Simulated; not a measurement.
# Geometry relaxation, with input and output: Sr$_{3}$Ti$_{2}$O$_{7}$ (part 2 of 2)

The same run, continued: Sr$_{3}$Ti$_{2}$O$_{7}$ (I4/mmm, 12 atoms in the cell); DFT, PBE, plane-wave PAW, default files, scalar-relativistic, no spin polarisation; cutoff 420 eV, 11×11×11 k-mesh, Fermi–Dirac smearing of 0.02 eV. Its volume is 1.02 times that of the source entry. It belongs to a series of runs on one base structure; here: volume scaled by 1.02, ions relaxed.

Geometry of the input (Å; fractional positions):
```
-1.9624  1.9624  10.2676
1.9624  -1.9624  10.2676
1.9624  1.9624  -10.2676
Sr 0.5000  0.5000  0.0000
Sr 0.3153  0.3153  0.0000
Sr 0.6847  0.6847  0.0000
Ti 0.0978  0.0978  0.0000
Ti 0.9022  0.9022  0.0000
O  0.0000  0.0000  0.0000
O  0.1942  0.1942  0.0000
O  0.8058  0.8058  0.0000
O  0.5963  0.0963  0.5000
O  0.0963  0.5963  0.5000
O  0.4037  0.9037  0.5000
O  0.9037  0.4037  0.5000
```

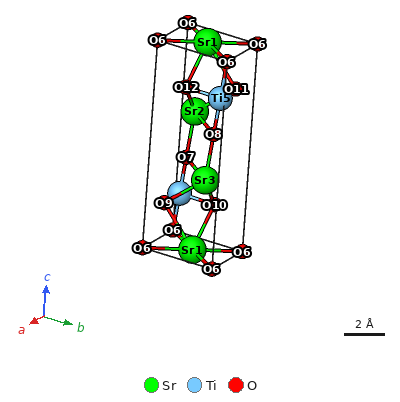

The geometry at step 3 of the log (ball-and-stick view of the reduced cell, seen slightly off an axis; atoms are numbered from 1 in the order of the input).

### Output, continued
```
--- Per-component energies (eV) ---
  E_band       = -518.619395
  E_kinetic    = 2514.459519
  E_local      = -6496.350571  (includes V_loc(G=0)·N_el)
  E_nonlocal   = 945.790866
  E_hartree    = 2311.776173
  E_xc         = -1241.281506
  E_vxc        = -1402.251699  (∫ρ·V_xc dr)
  E_paw        = -11279.227322  (= ΣΔE_a)
  E_vpaw       = -703.835222  (= ΣTr[D̂ρ^β])
  E_aug_tail   = 0.017335  (compensation charges beyond the density's cutoff)
  E_ewald      = -6379.037469
  E_smearing   = -0.000000  (= −TS)
  E_closure    = -0.000000  (closes the sum)
  Σ components = -19623.852975   (vs F -19623.852975, Δ=0.00e0)
--- Forces (eV/Å), atoms counted from 1 ---
  atom   1  Sr    -0.00000000     0.00000000     0.00000000
  atom   2  Sr     0.00000000     0.00000000    -0.00585877
  atom   3  Sr    -0.00000000     0.00000000     0.00585877
  atom   4  Ti     0.00000000     0.00000000     0.00907166
  atom   5  Ti    -0.00000000     0.00000000    -0.00907166
  atom   6  O     -0.00000000    -0.00000000    -0.00000000
  atom   7  O     -0.00000000     0.00000000     0.00113444
  atom   8  O      0.00000000     0.00000000    -0.00113444
  atom   9  O      0.00000000     0.00000000     0.00081108
  atom  10  O      0.00000000     0.00000000     0.00081108
  atom  11  O     -0.00000000     0.00000000    -0.00081108
  atom  12  O     -0.00000000     0.00000000    -0.00081108
  max |Σ_I F_I| component: 5.76e-19 eV/Å
--- Stress (GPa, compression-positive) ---
        0.448417      -0.000000       0.000000
       -0.000000       0.448417      -0.000000
        0.000000      -0.000000      -0.435783
  P = ⅓ Tr σ = 0.1537 GPa (1.537 kbar)
--- PAW observables at the nuclei: V_zz in 10²¹ V/m², potentials from the cell's mean, atoms counted from 1 ---
  atom   1  Sr V_zz =    +1.335023   η = 0.0000   by run symmetry: allowed   C_q = +9.8456 MHz
            electrostatic potential = -5511.679782 V   contact ρ = 401061.904563 e/Å³
  atom   2  Sr V_zz =    -4.093321   η = 0.0000   by run symmetry: allowed   C_q = -30.1877 MHz
            electrostatic potential = -5511.782984 V   contact ρ = 401063.499633 e/Å³
  atom   3  Sr V_zz =    -4.093321   η = 0.0000   by run symmetry: allowed   C_q = -30.1877 MHz
            electrostatic potential = -5511.782984 V   contact ρ = 401063.499633 e/Å³
  atom   4  Ti V_zz =    -0.271139   η = 0.0000   by run symmetry: allowed   C_q = -1.6194 MHz
            electrostatic potential = -2528.373650 V   contact ρ = 56792.121221 e/Å³
  atom   5  Ti V_zz =    -0.271139   η = 0.0000   by run symmetry: allowed   C_q = -1.6194 MHz
            electrostatic potential = -2528.373650 V   contact ρ = 56792.121221 e/Å³
  atom   6  O  V_zz =    +1.616859   η = 0.0000   by run symmetry: allowed   C_q = -1.0001 MHz
            electrostatic potential = -626.174813 V   contact ρ = 2157.203951 e/Å³
  atom   7  O  V_zz =    -0.435020   η = 0.0000   by run symmetry: allowed   C_q = +0.2691 MHz
            electrostatic potential = -626.153103 V   contact ρ = 2157.479113 e/Å³
  atom   8  O  V_zz =    -0.435020   η = 0.0000   by run symmetry: allowed   C_q = +0.2691 MHz
            electrostatic potential = -626.153103 V   contact ρ = 2157.479113 e/Å³
  atom   9  O  V_zz =    +1.407962   η = 0.5193   by run symmetry: allowed   C_q = -0.8709 MHz
            electrostatic potential = -625.862180 V   contact ρ = 2157.036468 e/Å³
  atom  10  O  V_zz =    +1.407962   η = 0.5193   by run symmetry: allowed   C_q = -0.8709 MHz
            electrostatic potential = -625.862180 V   contact ρ = 2157.036468 e/Å³
  atom  11  O  V_zz =    +1.407962   η = 0.5193   by run symmetry: allowed   C_q = -0.8709 MHz
            electrostatic potential = -625.862180 V   contact ρ = 2157.036468 e/Å³
  atom  12  O  V_zz =    +1.407962   η = 0.5193   by run symmetry: allowed   C_q = -0.8709 MHz
            electrostatic potential = -625.862180 V   contact ρ = 2157.036468 e/Å³
--- Band table (eV; the first three rows and the last of 126) ---
  k-point 0: bands = ["-47.2359", "-47.2355", "-23.6241", "-23.5864", "-23.5613", "-23.5160", "-23.5160", "-23.5150", "-23.5150", "-23.4077", "-23.4042", "-8.4787", "-8.2874", "-7.3326", "-7.3162", "-7.1187", "-6.6701", "-6.6652", "-5.6106", "-5.6106", "-5.5457", "-5.5457", "-5.4844", "-5.4844", "-5.4235", "-5.0949", "-5.0091", "5.7837", "6.3096", "6.3096", "6.3223", "6.3223", "6.5632", "6.6440", "7.2392", "7.2892", "7.4584", "7.4584", "7.6142", "7.7451", "7.7451", "8.1113", "8.1113", "8.4628", "8.4628", "8.7977", "8.7977", "8.8152", "11.0172", "11.0861", "11.5336", "11.5336", "12.5156", "12.5156", "13.4122", "13.4123", "13.5996", "13.9767", "14.1821", "14.8660"]
  k-point 1: bands = ["-47.2357", "-47.2353", "-23.6152", "-23.6013", "-23.5700", "-23.5211", "-23.5201", "-23.5077", "-23.5015", "-23.4097", "-23.4096", "-8.4075", "-8.2362", "-7.3407", "-7.3105", "-7.1646", "-6.7458", "-6.7430", "-5.6112", "-5.5431", "-5.5330", "-5.4921", "-5.4538", "-5.4245", "-5.4200", "-5.0727", "-5.0042", "5.7638", "6.0469", "6.1731", "6.2867", "6.3053", "6.4484", "6.5515", "6.8422", "6.9615", "7.2587", "7.5778", "7.6863", "7.9099", "7.9426", "7.9446", "8.0885", "8.1141", "8.3450", "8.4849", "8.6237", "8.8216", "11.3475", "11.4024", "11.6097", "11.6532", "12.5148", "12.5446", "13.7893", "13.8020", "13.8033", "14.2281", "14.4541", "15.1297"]
  k-point 2: bands = ["-47.2352", "-47.2348", "-23.6228", "-23.5891", "-23.5847", "-23.5349", "-23.5338", "-23.4950", "-23.4836", "-23.4240", "-23.4167", "-8.2098", "-8.1016", "-7.3607", "-7.2959", "-7.2125", "-6.8720", "-6.8376", "-5.6111", "-5.5753", "-5.4972", "-5.4371", "-5.4341", "-5.3911", "-5.2780", "-5.0244", "-4.9590", "5.5770", "5.6569", "5.9149", "6.0360", "6.0847", "6.1548", "6.3473", "6.4320", "6.7225", "6.8561", "6.9518", "7.1149", "7.7533", "7.9511", "7.9549", "8.0687", "8.2312", "8.2589", "8.3446", "8.4816", "8.7395", "11.9032", "11.9735", "11.9786", "12.0418", "12.5880", "12.6666", "14.1738", "14.6457", "14.7209", "14.8446", "15.0150", "15.6153"]
  k-point 125: bands = ["-47.2358", "-47.2354", "-23.6138", "-23.6018", "-23.5676", "-23.5162", "-23.5157", "-23.5147", "-23.5051", "-23.4116", "-23.4042", "-8.4056", "-8.3193", "-7.3367", "-7.3155", "-7.0008", "-6.8927", "-6.6429", "-5.6114", "-5.5778", "-5.5536", "-5.5241", "-5.4944", "-5.4795", "-5.3867", "-5.0608", "-4.9828", "5.6570", "6.1438", "6.2276", "6.2903", "6.3360", "6.3782", "6.7457", "7.0236", "7.4021", "7.4293", "7.6043", "7.8170", "7.8488", "7.8579", "7.9766", "8.0047", "8.1447", "8.3596", "8.5458", "8.5631", "8.7226", "11.2015", "11.2549", "11.7393", "11.7929", "12.3558", "12.3589", "13.5686", "13.5977", "13.8946", "14.1651", "14.2170", "15.0497"]
--- Relaxed structure (4 steps of the walk, 4 accepted, 0 SCFs on fresh bases) ---
  F+E_penalty+E_count = -19623.85297452 eV   max|allowed force component| = 9.072e-3 eV/Å
  atoms:
    - { symbol: Sr, position: [0.5, 0.5, -1.3127797671467008e-34] }
    - { symbol: Sr, position: [0.31564141022517483, 0.31564141022517483, -1.0674512028865246e-33] }
    - { symbol: Sr, position: [0.684358589774825, 0.684358589774825, -1.0789521024709453e-33] }
    - { symbol: Ti, position: [0.09769869527889703, 0.09769869527889703, 5.355825175219969e-34] }
    - { symbol: Ti, position: [0.9023013047211027, 0.9023013047211027, 5.5494236515577186e-34] }
    - { symbol: O, position: [-6.5996878489369775e-22, -6.599687848932748e-22, 4.6906898159209645e-34] }
    - { symbol: O, position: [0.19361431028829565, 0.19361431028829565, 1.0027346825166898e-34] }
    - { symbol: O, position: [0.8063856897117044, 0.8063856897117044, 1.5202751638156266e-34] }
    - { symbol: O, position: [0.5963049794676754, 0.09630497946767529, 0.49999999999999994] }
    - { symbol: O, position: [0.09630497946767529, 0.5963049794676754, 0.49999999999999994] }
    - { symbol: O, position: [0.4036950205323247, 0.9036950205323245, 0.49999999999999994] }
    - { symbol: O, position: [0.9036950205323245, 0.4036950205323247, 0.49999999999999994] }
--- Löwdin populations: 12 sites ---
  site symbol       q [e]
     0     Sr      8.2713
     1     Sr      8.2952
     2     Sr      8.2952
     3     Ti     10.8078
     4     Ti     10.8078
     5      O      6.9120
     6      O      7.0682
     7      O      7.0682
     8      O      6.8873
     9      O      6.8873
    10      O      6.8873
    11      O      6.8873
  spilling = 0.009637 (of n_electrons = 96.000000)
```

### File populations.tsv
```
# site	symbol	l	j	q
# orbitals = lowdin
# n_electrons = 96.000000
# spilling = 0.009637
0	Sr	0_4S	-	1.957961
0	Sr	0_5S	-	0.336715
0	Sr	1_4P	-	5.976577
1	Sr	0_4S	-	1.957714
1	Sr	0_5S	-	0.362487
1	Sr	1_4P	-	5.974977
2	Sr	0_4S	-	1.957714
2	Sr	0_5S	-	0.362487
2	Sr	1_4P	-	5.974977
3	Ti	0_3S	-	1.912663
3	Ti	0_4S	-	0.494351
3	Ti	1_3P	-	5.988237
3	Ti	2_3D	-	2.412591
4	Ti	0_3S	-	1.912663
4	Ti	0_4S	-	0.494351
4	Ti	1_3P	-	5.988237
4	Ti	2_3D	-	2.412591
5	O	0_2S	-	1.802315
5	O	1_2P	-	5.109669
6	O	0_2S	-	1.842864
6	O	1_2P	-	5.225322
7	O	0_2S	-	1.842864
7	O	1_2P	-	5.225322
8	O	0_2S	-	1.789007
8	O	1_2P	-	5.098285
9	O	0_2S	-	1.789007
9	O	1_2P	-	5.098285
10	O	0_2S	-	1.789007
10	O	1_2P	-	5.098285
11	O	0_2S	-	1.789007
11	O	1_2P	-	5.098285
```

### File rho_z.tsv
```
# z_ang	rho[e/angstrom^3]
# format = dft-planar-average/11
# lattice	-1.962410972	1.962410972	10.267551638
# lattice	1.962410972	-1.962410972	10.267551638
# lattice	1.962410972	1.962410972	-10.267551638
# sites	12
# site	38	-0.000000000	0.000000000	10.267551638
# site	38	-0.000000000	0.000000000	6.481728957
# site	38	-0.000000000	0.000000000	14.053374318
# site	22	0.000000000	-0.000000000	2.006252797
# site	22	0.000000000	-0.000000000	18.528850478
# site	8	0.000000000	0.000000000	-0.000000000
# site	8	0.000000000	0.000000000	3.975889857
# site	8	0.000000000	0.000000000	16.559213418
# site	8	-0.000000000	1.962410972	1.977632699
# site	8	1.962410972	-0.000000000	1.977632699
# site	8	1.962410972	0.000000000	8.289918938
# site	8	0.000000000	1.962410972	8.289918938
0.000000	1.081860e0
0.393926	1.056336e0
0.787853	9.809889e-1
1.181779	8.625658e-1
1.575705	7.185261e-1
1.969632	5.753557e-1
2.363558	4.580447e-1
2.757484	3.814206e-1
3.151411	3.502320e-1
3.545337	3.614512e-1
3.939263	4.038447e-1
4.333190	4.592804e-1
4.727116	5.084169e-1
5.121042	5.366492e-1
5.514969	5.366492e-1
5.908895	5.084169e-1
6.302821	4.592804e-1
6.696748	4.038447e-1
7.090674	3.614512e-1
7.484600	3.502320e-1
7.878527	3.814206e-1
8.272453	4.580447e-1
8.666379	5.753557e-1
9.060306	7.185261e-1
9.454232	8.625658e-1
9.848158	9.809889e-1
10.242085	1.056336e0
```

### File v_z.tsv
```
# z_ang	v_es[eV]	v_tot[eV]
# format = dft-planar-average/11
# xc	pbe
# density_cutoff_ev	1680
# datasets	Sr=:simpson_from_first_knot:soft	Ti=:simpson_from_first_knot:soft	O=:simpson_from_first_knot:soft
# lattice	-1.962410972	1.962410972	10.267551638
# lattice	1.962410972	-1.962410972	10.267551638
# lattice	1.962410972	1.962410972	-10.267551638
# sites	12
# site	38	-0.000000000	0.000000000	10.267551638
# site	38	-0.000000000	0.000000000	6.481728957
# site	38	-0.000000000	0.000000000	14.053374318
# site	22	0.000000000	-0.000000000	2.006252797
# site	22	0.000000000	-0.000000000	18.528850478
# site	8	0.000000000	0.000000000	-0.000000000
# site	8	0.000000000	0.000000000	3.975889857
# site	8	0.000000000	0.000000000	16.559213418
# site	8	-0.000000000	1.962410972	1.977632699
# site	8	1.962410972	-0.000000000	1.977632699
# site	8	1.962410972	0.000000000	8.289918938
# site	8	0.000000000	1.962410972	8.289918938
0.000000	-6.793308e0	-1.967399e1
0.393926	-6.308076e0	-1.909632e1
0.787853	-4.908051e0	-1.745045e1
1.181779	-2.780662e0	-1.499160e1
1.575705	-1.884761e-1	-1.198843e1
1.969632	2.579084e0	-8.712966e0
2.363558	5.207911e0	-5.571531e0
2.757484	7.120073e0	-3.208723e0
3.151411	8.033814e0	-1.896461e0
3.545337	8.345608e0	-1.296728e0
3.939263	8.354080e0	-1.085571e0
4.333190	8.198426e0	-1.030913e0
4.727116	8.011999e0	-1.131487e0
5.121042	7.890590e0	-1.339198e0
5.514969	7.890590e0	-1.339198e0
5.908895	8.011999e0	-1.131487e0
6.302821	8.198426e0	-1.030913e0
6.696748	8.354080e0	-1.085571e0
7.090674	8.345608e0	-1.296728e0
7.484600	8.033814e0	-1.896461e0
7.878527	7.120073e0	-3.208723e0
8.272453	5.207911e0	-5.571531e0
8.666379	2.579084e0	-8.712966e0
9.060306	-1.884761e-1	-1.198843e1
9.454232	-2.780662e0	-1.499160e1
9.848158	-4.908051e0	-1.745045e1
10.242085	-6.308076e0	-1.909632e1
```

### Trajectory as extended XYZ (Å, eV, eV/Å), 4 frames, from step=1 to step=4
```
12
Lattice="-1.9624 1.9624 10.2676 1.9624 -1.9624 10.2676 1.9624 1.9624 -10.2676" Properties=species:S:1:pos:R:3:forces:R:3 step=1 energy=-19623.85112
Sr    0.0000    0.0000   10.2676    0.0000   0.0000   0.0000
Sr    0.0000    0.0000    6.4747    0.0000   0.0000   0.0413
Sr    0.0000    0.0000   14.0604    0.0000   0.0000  -0.0413
Ti    0.0000    0.0000    2.0094    0.0000   0.0000   0.0026
Ti    0.0000    0.0000   18.5257    0.0000   0.0000  -0.0026
O     0.0000    0.0000    0.0000    0.0000   0.0000   0.0000
O     0.0000    0.0000    3.9875    0.0000   0.0000  -0.1469
O     0.0000    0.0000   16.5476    0.0000   0.0000   0.1469
O     0.0000    1.9624    1.9782    0.0000   0.0000   0.0273
O     1.9624    0.0000    1.9782    0.0000   0.0000   0.0273
O     1.9624    0.0000    8.2893    0.0000   0.0000  -0.0273
O     0.0000    1.9624    8.2893    0.0000   0.0000  -0.0273
12
Lattice="-1.9624 1.9624 10.2676 1.9624 -1.9624 10.2676 1.9624 1.9624 -10.2676" Properties=species:S:1:pos:R:3:forces:R:3 step=2 energy=-19623.85280
Sr    0.0000    0.0000   10.2676    0.0000   0.0000   0.0000
Sr    0.0000    0.0000    6.4801    0.0000   0.0000  -0.0023
Sr    0.0000    0.0000   14.0550    0.0000   0.0000   0.0023
Ti    0.0000    0.0000    2.0060    0.0000   0.0000   0.0490
Ti    0.0000    0.0000   18.5291    0.0000   0.0000  -0.0490
O     0.0000    0.0000    0.0000    0.0000   0.0000   0.0000
O     0.0000    0.0000    3.9791    0.0000   0.0000  -0.0505
O     0.0000    0.0000   16.5560    0.0000   0.0000   0.0505
O     0.0000    1.9624    1.9784    0.0000   0.0000  -0.0063
O     1.9624    0.0000    1.9784    0.0000   0.0000  -0.0063
O     1.9624    0.0000    8.2892    0.0000   0.0000   0.0063
O     0.0000    1.9624    8.2892    0.0000   0.0000   0.0063
12
Lattice="-1.9624 1.9624 10.2676 1.9624 -1.9624 10.2676 1.9624 1.9624 -10.2676" Properties=species:S:1:pos:R:3:forces:R:3 step=3 energy=-19623.85289
Sr    0.0000    0.0000   10.2676    0.0000   0.0000   0.0000
Sr    0.0000    0.0000    6.4787    0.0000   0.0000   0.0275
Sr    0.0000    0.0000   14.0564    0.0000   0.0000  -0.0275
Ti    0.0000    0.0000    2.0057    0.0000   0.0000   0.0093
Ti    0.0000    0.0000   18.5294    0.0000   0.0000  -0.0093
O     0.0000    0.0000    0.0000    0.0000   0.0000   0.0000
O     0.0000    0.0000    3.9755    0.0000   0.0000   0.0141
O     0.0000    0.0000   16.5596    0.0000   0.0000  -0.0141
O     0.0000    1.9624    1.9776    0.0000   0.0000   0.0028
O     1.9624    0.0000    1.9776    0.0000   0.0000   0.0028
O     1.9624    0.0000    8.2900    0.0000   0.0000  -0.0028
O     0.0000    1.9624    8.2900    0.0000   0.0000  -0.0028
12
Lattice="-1.9624 1.9624 10.2676 1.9624 -1.9624 10.2676 1.9624 1.9624 -10.2676" Properties=species:S:1:pos:R:3:forces:R:3 step=4 energy=-19623.85298
Sr    0.0000    0.0000   10.2676    0.0000   0.0000   0.0000
Sr    0.0000    0.0000    6.4817    0.0000   0.0000  -0.0059
Sr    0.0000    0.0000   14.0534    0.0000   0.0000   0.0059
Ti    0.0000    0.0000    2.0063    0.0000   0.0000   0.0091
Ti    0.0000    0.0000   18.5288    0.0000   0.0000  -0.0091
O     0.0000    0.0000    0.0000    0.0000   0.0000   0.0000
O     0.0000    0.0000    3.9759    0.0000   0.0000   0.0011
O     0.0000    0.0000   16.5592    0.0000   0.0000  -0.0011
O     0.0000    1.9624    1.9776    0.0000   0.0000   0.0008
O     1.9624    0.0000    1.9776    0.0000   0.0000   0.0008
O     1.9624    0.0000    8.2899    0.0000   0.0000  -0.0008
O     0.0000    1.9624    8.2899    0.0000   0.0000  -0.0008
```

### Summary

| quantity | value |
| --- | --- |
| outcome | converged |
| space group (tolerance 0.01 Å) | I4/mmm (139) |
| electrons treated | 96 |
| free energy | −19623.8530 eV |
| Fermi energy | 10.054 eV |
| gap on the k-point mesh | 1.93 eV |
| pressure | 0.15 GPa |
| final volume | 158.16 Å³ |
| field gradient V_zz (10²¹ V/m²) | Sr 1.34, Sr −4.09, Sr −4.09, Ti −0.27, Ti −0.27, O 1.62, O −0.44, O −0.44 (the first 8 of 12 sites) |
| largest force (length of the vector) at the end | 0.009 eV/Å |
| final cell | a = 10.636 Å, b = 10.636 Å, c = 10.636 Å, α = 158.74°, β = 158.74°, γ = 30.25° |
| hardware | 4 threads of Arm Neoverse V1, 24 GiB of memory available, shared host |
| wall time | 97 s (CPU time 6.3 min) |
| peak memory | 1.3 GiB |

### Remarks

Warnings of the run: the field gradients leave out spin–orbit coupling; the SCF threshold is looser than advised for the printed stress.
